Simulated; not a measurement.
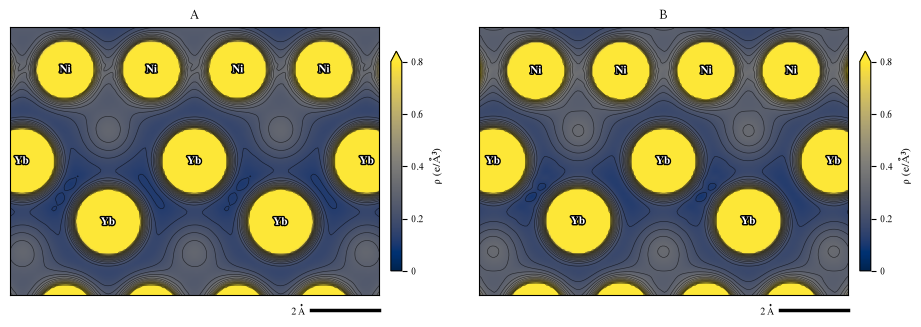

YbNi₂. The valence charge density (pseudo) of two cells that differ in size, on the (11̄0) plane of each (indices in the axes of the calculation cell), at one length scale and on one colour scale; one has 14.6 and the other 15.2 Å³ an atom.

Space group Fd-3m; started from the MgCu2 prototype; no Hubbard U on the f states and no spin–orbit coupling; spin-polarised.

The calculation used DFT r2SCAN, scalar-relativistic, plane waves, PAW.

The density is the valence pseudo-density of a PAW calculation; it isn't the true density close to the nuclei.

> Which is the denser cell? Describe the effect of the change.

Panel B is the smaller cell, by 4 % in volume. From the larger cell to the smaller, the shortest Yb–Yb contact goes from 3.09 to 3.05 Å, and the density at its midpoint from 0.11 to 0.12 e/Å³; Yb–Ni goes from 2.96 to 2.92 Å, and the density at its midpoint from 0.17 to 0.18 e/Å³; Ni–Ni goes from 2.53 to 2.49 Å, and the density at its midpoint from 0.32 to 0.35 e/Å³; the pressure goes from −4.3 to −0.1 GPa.

Time and hardware: of two timed runs behind this (inputs of 6 atoms), the shorter took 55 s of wall time and the longer 67 s, on 4 threads of Arm Neoverse V2. Among them: r2SCAN single point, 55 s. The hosts were shared, so the times are rough. The program was a development build.
